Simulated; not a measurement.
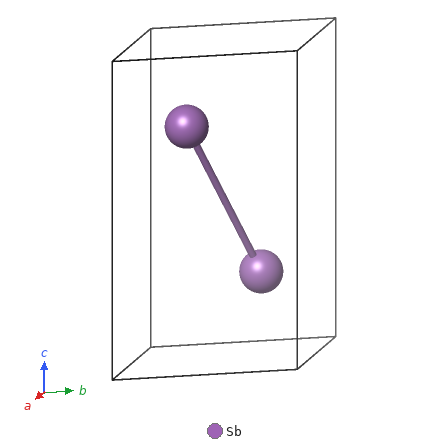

System: Sb, space group P6_3/mmc (No. 194). The picture shows the conventional cell.

Structure:
```yaml
crystal:
  lattice:
    - [3.38594, 0.00000, 0.00000]
    - [-1.69297, 2.93231, 0.00000]
    - [0.00000, 0.00000, 5.60917]
  atoms:
    - { symbol: Sb, position: [0.33333, 0.66667, 0.25000] }
    - { symbol: Sb, position: [0.66667, 0.33333, 0.75000] }
```

Method: plane-wave DFT, scalar-relativistic PAW made under PBE with cores redone for the functional, no dispersion; the given relaxed cell is scaled uniformly, energy at zero smearing counts from the unscaled cell, pressure at the given Fermi-Dirac smearing is positive in compression. Level: revPBE, no spin polarisation.

wave cutoff 420 eV; smearing width 0.1 eV; k mesh 12×12×7.

V(given) is 27.85 Å³/atom.

What does the calculation give for the energy change per atom and pressure against V/V(given)? The V/V(given) takes the values 0.88, 0.92, 0.96, 1.00, 1.04, 1.08, 1.12.

A third-order Birch–Murnaghan fit gives V0 = 27.92 Å³/atom, B0 = 55.5 GPa and B′ = 4.4. The energy change per atom is 91.78 meV at V/V(given) 0.88 and 54.16 meV at 1.12; the lowest computed point is at V/V(given) 1.00 (0.00 meV), and no other minimum shows. The pressure falls from 9.76 GPa at V/V(given) 0.88 to −4.76 GPa at 1.12, and changes sign near 1.00.

```csv
V/V(given),energy change per atom (meV),pressure (GPa)
0.88,91.78,9.76
0.92,38.56,5.85
0.96,9.51,2.72
1.00,0.00,0.20
1.04,6.24,-1.83
1.08,25.12,-3.46
1.12,54.16,-4.76
```

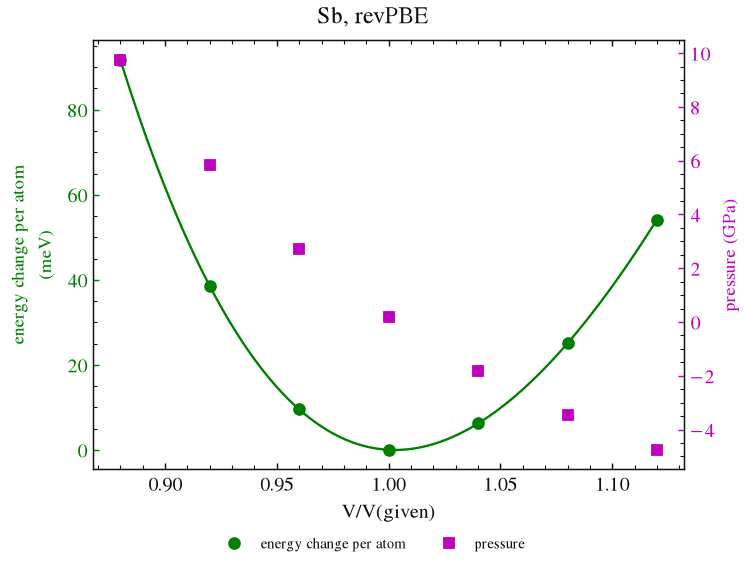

Run times: 7 timed runs behind this (revPBE equation of state; inputs of 2 atoms) took 0.86 to 1.4 s of wall time each (median 0.92 s), on 2 threads of Intel Xeon 6975P-C (Granite Rapids). The hosts were shared, so the times are rough. The program was a development build.
